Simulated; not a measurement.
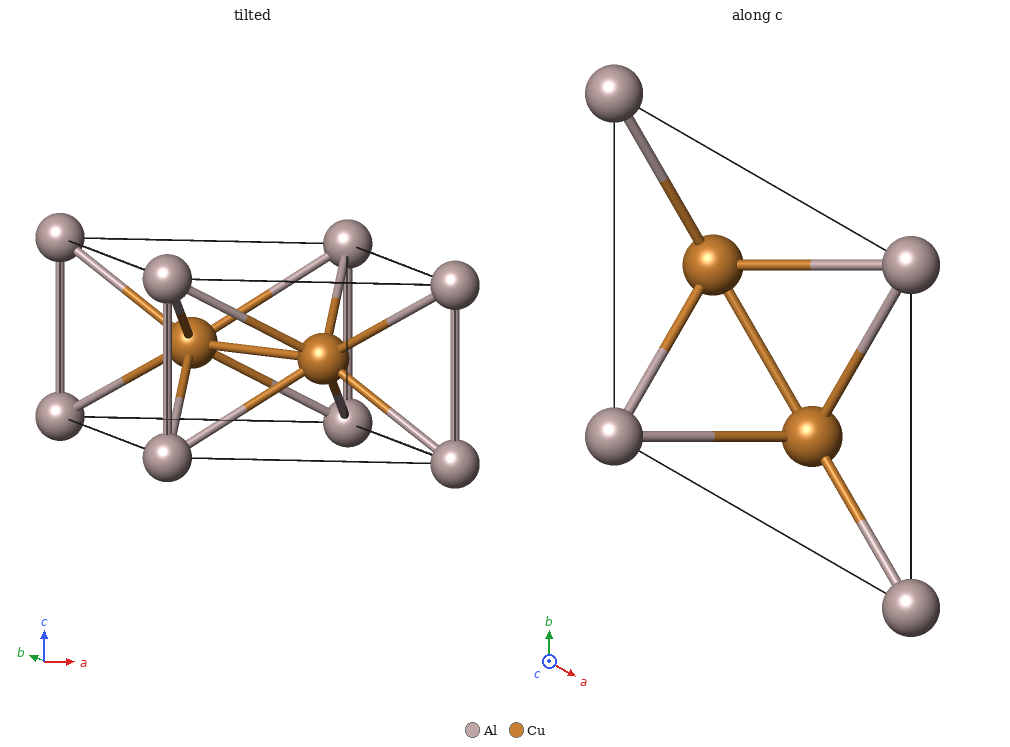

Ball-and-stick drawing of the structure, looking slightly off an axis and along the c axis. The lines enclose the conventional unit cell; boundary atoms appear with their images. Cell: a = 4.17 Å, b = 4.17 Å, c = 2.59 Å, α = 90.00°, β = 90.00°, γ = 120.00°.

Starting structure: a structure type filled with these elements by a generator (whether the compound takes this form wasn't checked). Earlier steps of the study, as a rule a relaxation of our own, may have changed the cell and positions, so they can lie some per cent off the listed ones. It was run through an electronic-structure code as a DFT input.

In words:

Its composition is AlCu2. It belongs to space group P6/mmm (No. 191) and has a primitive hexagonal lattice. It adopts the structure known as AlB₂ type. There are 3 atoms in the cell: 1 Al, 2 Cu. The Al atoms are each bonded to twelve Cu and two Al (about 2.7 Å to Cu, 2.6 Å to Al). Cu is linked to six Al and five Cu (about 2.7 Å to Al, 2.4 to 2.6 Å to Cu). The bonds build a three-dimensional framework.

The calculation used DFT PBE, scalar-relativistic, plane waves, PAW, with a kinetic-energy cutoff of 420 eV, k-points on a 12×12×18 grid, Gaussian smearing of 0.1 eV, no spin polarisation.

Does it come out as a metal, or with a gap?

No gap: in this calculation bands cross the Fermi level.

List the Bader charges.

Al +0.98 e; Cu -0.49 e.

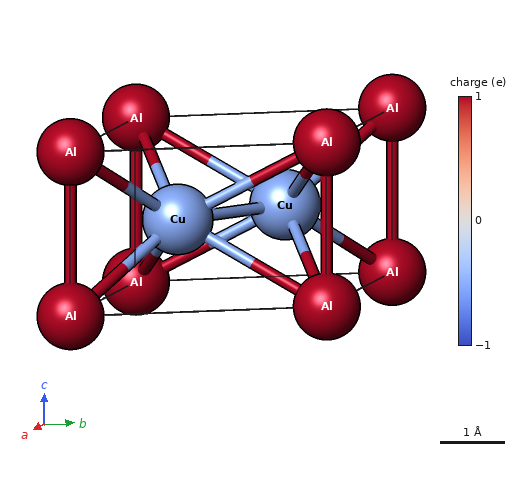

The atoms coloured by those charges. The run's cell of 3 atoms is drawn.

Are forces and stress small enough to call this relaxed?

Yes. All forces vanish to within 0.01 eV/Å. The pressure is 0.0 GPa, close to zero.

Time and hardware: the PBE single point behind this (3 atoms in its input) took 38 s (wall time) on one thread of Arm Neoverse V2, with a peak memory of 0.47 GiB. The command was `dft run input.yaml --threads 1 --pin off --max-ram 3072MiB --backend cpu --events-out ev --progress --plain --runs-dir out`. The host was shared, and the program was a development build.
